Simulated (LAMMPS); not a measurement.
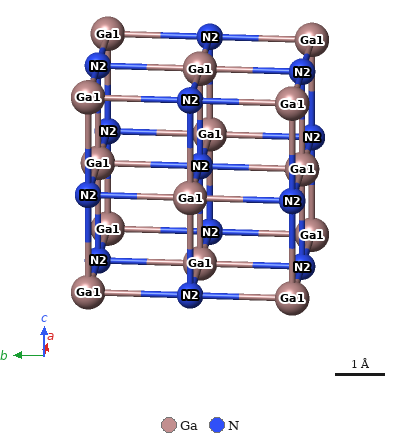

The structure as given in the input (ball-and-stick view of the cell 4 times as large as that of the calculation, set on its symmetry axes, seen at an oblique angle; atoms are numbered from 1 in the order of the input). Near neighbours in the crystal (not all of them lie inside the picture): Ga has 6 N at 2.11 Å; N has 6 Ga at 2.11 Å.

## Run report: GaN, geometry relaxation

GaN (Fm-3m, 2 atoms in the cell), computed with classical potential GaN.tersoff (style tersoff) (LAMMPS 22 Jul 2025 update 4).

The structure was built on a prototype by a generator. The geometry comes from this level: r2SCAN.

**Input**
```
units metal
boundary p p p
atom_style atomic
read_data data.lmp
pair_style tersoff
pair_coeff * * GaN.tersoff Ga N
thermo_style custom step pe press pxx pyy pzz pyz pxz pxy vol fmax
thermo_modify format float %.8f
dump 1 all custom 10 dump.lmp id type x y z fx fy fz
dump_modify 1 sort id format float %.8f
thermo 10
fix 1 all box/relax tri 0.0 vmax 0.001
min_style cg
minimize 0.0 1.0e-6 400 4000
minimize 0.0 1.0e-6 400 4000
unfix 1
undump 1
write_dump all custom end.lmp id type x y z modify sort id format float %.8f
run 0
```

**File data.lmp**
```
crystal

2 atoms
2 atom types

0.0 2.98189084 xlo xhi
0.0 2.58239322 ylo yhi
0.0 2.43470368 zlo zhi
1.49094542 1.49094542 0.86079774 xy xz yz

Masses

1 69.7230
2 14.0070

Atoms

1 1 2.98189084 0.00000000 0.00000000
2 2 2.98189084 1.72159548 1.21735184
```

Machine: 1 thread of Arm Neoverse V1, 24 GiB of memory available, shared host.

Run as:
```bash
lmp -in in.lmp -log none -nocite
```

**What the program printed**
```
using 1 OpenMP thread(s) per MPI task
Reading data file ...
  triclinic box = (0 0 0) to (2.9818908 2.5823932 2.4347037) with tilt (1.4909454 1.4909454 0.86079774)
WARNING: Triclinic box skew is large. LAMMPS will run inefficiently. (src/src/domain.cpp:221)
  1 by 1 by 1 MPI processor grid
  reading atoms ...
  2 atoms
  read_data CPU = 0.000 seconds
Neighbor list info ...
  max neighbors/atom: 2000, page size: 100000
  master list distance cutoff = 5.1
  ghost atom cutoff = 5.1
  binsize = 2.55, bins = 3 2 1
  1 neighbor lists, perpetual/occasional/extra = 1 0 0
  (1) pair tersoff, perpetual
      attributes: full, newton on
      pair build: full/bin/atomonly
      stencil: full/bin/3d
      bin: standard
Setting up cg style minimization ...
  Unit style    : metal
  Current step  : 0
WARNING: Energy due to 6 extra global DOFs will be included in minimizer energies
 (src/src/min.cpp:222)
Per MPI rank memory allocation (min/avg/max) = 4.236 | 4.236 | 4.236 Mbytes
   Step         PotEng         Press           Pxx            Pyy            Pzz            Pyz            Pxz            Pxy           Volume          Fmax
         0  -7.41638910 131791.64060494 131791.64175604 131791.64009316 131791.63996562 -0.00096872 0.00000000 -0.00000000 18.74822798 0.00000000
        10  -7.44511596 59889.04151809 53240.72727007 66460.28275279 59966.11453140 3581.63593115 -5332.30345507 -7461.15972381 19.29353057 0.00000000
        20  -7.45818105 15011.53478703 12423.38495192 17971.05701541 14640.16239375 8356.50474662 4479.67394934 5113.92758659 19.80482929 0.00000000
        30  -7.45962379 12.20166319 201.76052213 -183.12652594 17.97099339 195.64419502 1242.34969969 1270.23101425 19.93501604 0.00000000
        40  -7.45965579 0.02697071 -0.02153669 0.07181787 0.03063095 0.04692600 0.02459613 -0.03899543 19.93515974 0.00000000
        41  -7.45965579 -0.01633923 -0.02865427 -0.00697590 -0.01338753 0.00983037 -0.01897869 -0.00549035 19.93516011 0.00000000
Loop time of 0.0012839 on 1 procs for 41 steps with 2 atoms

14.3% CPU use with 1 MPI tasks x 1 OpenMP threads

Minimization stats:
  Stopping criterion = force tolerance
  Energy initial, next-to-last, final =
     -7.41638910354287  -7.45965579057468   -7.4596557905747
  Force two-norm initial, final = 2.6711505 5.0823724e-07
  Force max component initial, final = 1.5421895 3.4931096e-07
  Final line search alpha, max atom move = 1 3.4931096e-07
  Iterations, force evaluations = 41 50

MPI task timing breakdown:
Section |  min time  |  avg time  |  max time  |%varavg| %total
---------------------------------------------------------------
Pair    | 0.00081179 | 0.00081179 | 0.00081179 |   0.0 | 63.23
Neigh   | 0          | 0          | 0          |   0.0 |  0.00
Comm    | 6.538e-05  | 6.538e-05  | 6.538e-05  |   0.0 |  5.09
Output  | 8.6153e-05 | 8.6153e-05 | 8.6153e-05 |   0.0 |  6.71
Modify  | 0          | 0          | 0          |   0.0 |  0.00
Other   |            | 0.0003206  |            |       | 24.97

Nlocal:              2 ave           2 max           2 min
Histogram: 1 0 0 0 0 0 0 0 0 0
Nghost:            339 ave         339 max         339 min
Histogram: 1 0 0 0 0 0 0 0 0 0
Neighs:              0 ave           0 max           0 min
Histogram: 1 0 0 0 0 0 0 0 0 0
FullNghs:          112 ave         112 max         112 min
Histogram: 1 0 0 0 0 0 0 0 0 0

Total # of neighbors = 112
Ave neighs/atom = 56
Neighbor list builds = 0
Dangerous builds = 0
Setting up cg style minimization ...
  Unit style    : metal
  Current step  : 41
WARNING: Energy due to 6 extra global DOFs will be included in minimizer energies
 (src/src/min.cpp:222)
Per MPI rank memory allocation (min/avg/max) = 5.486 | 5.486 | 5.486 Mbytes
   Step         PotEng         Press           Pxx            Pyy            Pzz            Pyz            Pxz            Pxy           Volume          Fmax
        41  -7.45965579 -0.01633922 -0.02865426 -0.00697589 -0.01338752 0.00983037 -0.01897869 -0.00549035 19.93516011 0.00000000
        42  -7.45965579 0.00677674 0.00542431 0.00589521 0.00901069 -0.00308260 -0.00916911 -0.01232891 19.93515991 0.00000000
Loop time of 7.1312e-05 on 1 procs for 1 steps with 2 atoms

15.4% CPU use with 1 MPI tasks x 1 OpenMP threads

Minimization stats:
  Stopping criterion = force tolerance
  Energy initial, next-to-last, final =
     -7.45965579057465  -7.45965579057465  -7.45965579057467
  Force two-norm initial, final = 5.1874377e-07 2.7397288e-07
  Force max component initial, final = 3.5653205e-07 1.7713459e-07
  Final line search alpha, max atom move = 1 1.7713459e-07
  Iterations, force evaluations = 1 2

MPI task timing breakdown:
Section |  min time  |  avg time  |  max time  |%varavg| %total
---------------------------------------------------------------
Pair    | 2.8817e-05 | 2.8817e-05 | 2.8817e-05 |   0.0 | 40.41
Neigh   | 0          | 0          | 0          |   0.0 |  0.00
Comm    | 4.351e-06  | 4.351e-06  | 4.351e-06  |   0.0 |  6.10
Output  | 0          | 0          | 0          |   0.0 |  0.00
Modify  | 0          | 0          | 0          |   0.0 |  0.00
Other   |            | 3.814e-05  |            |       | 53.49

Nlocal:              2 ave           2 max           2 min
Histogram: 1 0 0 0 0 0 0 0 0 0
Nghost:            339 ave         339 max         339 min
Histogram: 1 0 0 0 0 0 0 0 0 0
Neighs:              0 ave           0 max           0 min
Histogram: 1 0 0 0 0 0 0 0 0 0
FullNghs:          112 ave         112 max         112 min
Histogram: 1 0 0 0 0 0 0 0 0 0

Total # of neighbors = 112
Ave neighs/atom = 56
Neighbor list builds = 0
Dangerous builds = 0
WARNING: No fixes with time integration, atoms won't move
Setting up Verlet run ...
  Unit style    : metal
  Current step  : 42
  Time step     : 0.001
Per MPI rank memory allocation (min/avg/max) = 3.111 | 3.111 | 3.111 Mbytes
   Step         PotEng         Press           Pxx            Pyy            Pzz            Pyz            Pxz            Pxy           Volume          Fmax
        42  -7.45965579 0.00677674 0.00542431 0.00589521 0.00901069 -0.00308260 -0.00916910 -0.01232891 19.93515991 0.00000000
Loop time of 1.336e-06 on 1 procs for 0 steps with 2 atoms

0.0% CPU use with 1 MPI tasks x 1 OpenMP threads

MPI task timing breakdown:
Section |  min time  |  avg time  |  max time  |%varavg| %total
---------------------------------------------------------------
Pair    | 0          | 0          | 0          |   0.0 |  0.00
Neigh   | 0          | 0          | 0          |   0.0 |  0.00
Comm    | 0          | 0          | 0          |   0.0 |  0.00
Output  | 0          | 0          | 0          |   0.0 |  0.00
Modify  | 0          | 0          | 0          |   0.0 |  0.00
Other   |            | 1.336e-06  |            |       |100.00

Nlocal:              2 ave           2 max           2 min
Histogram: 1 0 0 0 0 0 0 0 0 0
Nghost:            339 ave         339 max         339 min
Histogram: 1 0 0 0 0 0 0 0 0 0
Neighs:              0 ave           0 max           0 min
Histogram: 1 0 0 0 0 0 0 0 0 0
FullNghs:          112 ave         112 max         112 min
Histogram: 1 0 0 0 0 0 0 0 0 0

Total # of neighbors = 112
Ave neighs/atom = 56
Neighbor list builds = 0
Dangerous builds = 0
```

**Trajectory as extended XYZ (Å, eV, eV/Å), 7 frames, from step=0 to step=42**
```
2
Lattice="2.9819 0.0000 0.0000 1.4909 2.5824 0.0000 1.4909 0.8608 2.4347" Properties=species:S:1:pos:R:3:forces:R:3 step=0 energy=-7.41639 pressure_GPa=13.18
Ga    0.0000    0.0000    0.0000    0.0000   0.0000   0.0000
N     2.9819    1.7216    1.2174    0.0000   0.0000   0.0000
2
Lattice="3.0093 0.0000 0.0000 1.4899 2.6082 0.0000 1.4902 0.8618 2.4581" Properties=species:S:1:pos:R:3:forces:R:3 step=10 energy=-7.44512 pressure_GPa=5.99
Ga   -0.0137   -0.0129   -0.0117    0.0000   0.0000   0.0000
N     2.9810    1.7221    1.2174    0.0000   0.0000   0.0000
2
Lattice="3.0332 0.0000 0.0000 1.4898 2.6340 0.0000 1.4888 0.8658 2.4788" Properties=species:S:1:pos:R:3:forces:R:3 step=20 energy=-7.45818 pressure_GPa=1.50
Ga   -0.0257   -0.0258   -0.0221    0.0000   0.0000   0.0000
N     2.9803    1.7241    1.2174    0.0000   0.0000   0.0000
2
Lattice="3.0430 0.0000 0.0000 1.5155 2.6362 0.0000 1.5152 0.8781 2.4850" Properties=species:S:1:pos:R:3:forces:R:3 step=30 energy=-7.45962 pressure_GPa=0.00
Ga   -0.0306   -0.0269   -0.0252    0.0000   0.0000   0.0000
N     3.0063    1.7302    1.2174    0.0000   0.0000   0.0000
2
Lattice="3.0435 0.0000 0.0000 1.5218 2.6358 0.0000 1.5218 0.8786 2.4850" Properties=species:S:1:pos:R:3:forces:R:3 step=40 energy=-7.45966 pressure_GPa=0.00
Ga   -0.0308   -0.0267   -0.0252    0.0000   0.0000   0.0000
N     3.0127    1.7305    1.2174    0.0000   0.0000   0.0000
2
Lattice="3.0435 0.0000 0.0000 1.5218 2.6358 0.0000 1.5218 0.8786 2.4850" Properties=species:S:1:pos:R:3:forces:R:3 step=41 energy=-7.45966 pressure_GPa=-0.00
Ga   -0.0308   -0.0267   -0.0252    0.0000   0.0000   0.0000
N     3.0127    1.7305    1.2174    0.0000   0.0000   0.0000
2
Lattice="3.0435 0.0000 0.0000 1.5218 2.6358 0.0000 1.5218 0.8786 2.4850" Properties=species:S:1:pos:R:3:forces:R:3 step=42 energy=-7.45966 pressure_GPa=0.00
Ga    6.0562    3.4877    2.4599    0.0000   0.0000   0.0000
N     3.0127    1.7305    1.2174    0.0000   0.0000   0.0000
```

**Summary**

```json
{"quantity": "outcome", "value": "converged"}
{"quantity": "space group (tolerance 0.01 Å)", "value": "Fm-3m (225)"}
{"quantity": "potential energy", "value": "−7.4597 eV"}
{"quantity": "pressure", "value": "0.00 GPa"}
{"quantity": "final volume", "value": "19.94 Å³"}
{"quantity": "final cell", "value": "a = 3.044 Å, b = 3.044 Å, c = 3.044 Å, α = 60.00°, β = 60.00°, γ = 60.00°"}
{"quantity": "peak memory", "value": "0.03 GiB"}
```

Cost: the LAMMPS run behind this (2 atoms in its input) took 0.12 s of wall time on one thread of Arm Neoverse V1. The machine was shared with other jobs.
